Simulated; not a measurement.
System: zincblende NaCl, space group F-43m (No. 216), 2 atoms in the primitive cell, relaxed with r2SCAN; cubic a = 6.175 Å. Starting point: PBE, built-in PAW set, no spin polarisation, no spin-orbit coupling, 4×4×4 k mesh, 420 eV cutoff, fixed occupations. Many-body step: G0W0 with empty bands 436, screening cutoff 220 eV and frequency treatment contour deformation.

In PBE the smallest gap over these k points is 4.94 eV, with direct gaps of 4.94 eV at Γ, 7.33 eV at X and 7.66 eV at L.

Question: What does G0W0 give?

Answer: Over the k points that were corrected, the smallest gap goes from 4.94 eV in PBE (direct at Γ) to 8.05 eV in G0W0 (direct at Γ), a change of +3.11 eV (+63 %). Counted from the valence top, the lowest empty level moves by +3.11 eV at Γ, +3.13 eV at X and +3.39 eV at L; over the 8 points that were corrected the shifts run from +3.11 to +3.39 eV: a spread of 0.28 eV on a mean of 3.20 eV, so one scissor shift describes this level only roughly. Only two empty levels a point were corrected, so a higher one could drop under them. The quasiparticle weight (renormalisation factor) lies between 0.80 and 0.87 for the top filled and first empty levels.

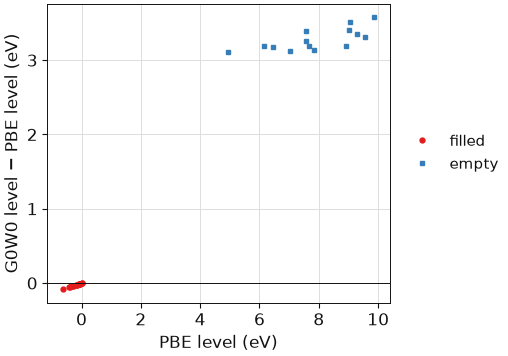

Change of each level from PBE to G0W0 against its PBE energy, both sets counted from their own valence top. Levels over 8 eV under the top or 5 eV above the conduction bottom aren't drawn.

| k point | PBE direct gap (eV) | G0W0 direct gap (eV) |
| --- | --- | --- |
| Γ | 4.94 | 8.05 |
| X | 7.33 | 10.50 |
| L | 7.66 | 11.06 |

The k mesh is coarse (spacing up to 0.44 Å⁻¹), so the values aren't converged. The usual form of NaCl is rocksalt. Bands, cutoffs and mesh are finite, so these values aren't at the basis limit.

Run time: the run behind this (2 atoms in its input) took 3.4 min (wall time) on 2 threads of Arm Neoverse V1, with a peak memory of 0.73 GiB. The command was `dft run input.yaml --threads 2 --pin off --max-ram 2211MiB --backend cpu --events-out ev --progress --plain --runs-dir out`. The host was shared, and the program was a development build.
